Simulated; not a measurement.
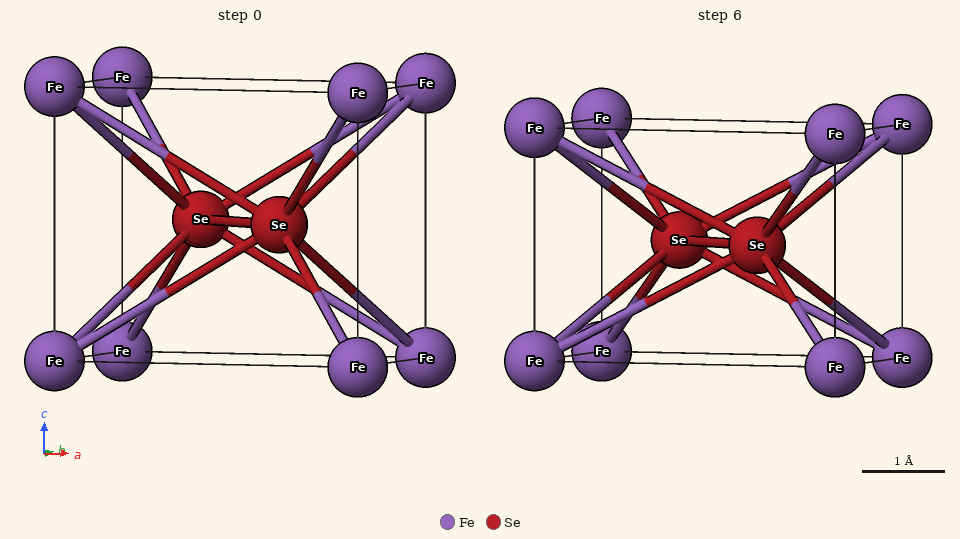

The structure of crystalline FeSe$_{2}$ (a generated structure, set up in P6/mmm) (coarse preliminary run) before (left) and after (right) a relaxation, at one scale.

Style: ball-and-stick. Shown: the cell of the calculation, from a free direction.

These are results of an electronic-structure code, DFT PBE, scalar-relativistic, plane waves, PAW, not measurements.

Input
```yaml
crystal:
  lattice:
    - [4.82057425, 0.0, 0.0]
    - [-2.41028713, 4.17473976, 0.0]
    - [0.0, 0.0, 3.34865473]
  atoms:
    - { symbol: Fe, position: [0.0, 0.0, 0.0], spin: 4.0 }
    - { symbol: Se, position: [0.33333333, 0.66666667, 0.5] }
    - { symbol: Se, position: [0.66666667, 0.33333333, 0.5] }
basis:
  ecutwfc: 420
kpoints:
  mp_grid: { grid: [6, 6, 6] }
hamiltonian:
  xc: pbe
scf:
  occupations: { method: gaussian, width: 0.1 }
  lower_state_search: "off"
output:
  forces: true
  stress: true
  eigenvalues: true
  populations: true
magnetization:
  spin_polarized: true
relax:
  adjacent_minimum: "off"
  f_tol: 0.04
  max_steps: 70
  cell: { stress_tol: 0.4 }
```

Command:
```bash
dft run input.yaml --threads 1 --pin off --max-ram 2048MiB --backend cpu --events-out ev --progress --plain --runs-dir out
```

Q: Describe what moved and what it gained.

A: No atom moves by more than 0.005 Å relative to the cell. The volume changes by −16.5 %, with a = b 4.821 → 4.777 Å (−0.9 %), c 3.349 → 2.846 Å (−15.0 %). Near-neighbour distances that change, for instance: Se2–Se2 3.349 → 2.846 Å, Fe1–Se2 3.248 → 3.104 Å, Se2–Se3 2.783 → 2.758 Å. The space group stays P6/mmm (No. 191). The energy falls by 140 meV per atom in 4 accepted moves (6 points after the start). All forces vanish by symmetry, so only the cell relaxes. The pressure goes from −6.76 to 0.07 GPa. The line search rejected the trial step at point 4 of the run, counted from 0. The SCF was repeated once at an unchanged geometry on a basis and grid sized afresh for the cell, which shifted the energy by 0.7 meV per atom at most.

Time and hardware: the PBE cell relaxation behind this (3 atoms in its input) took 58 s of wall time on one thread of Arm Neoverse V2, with a peak memory of 0.41 GiB. The host was shared with other jobs. The program was a development build.
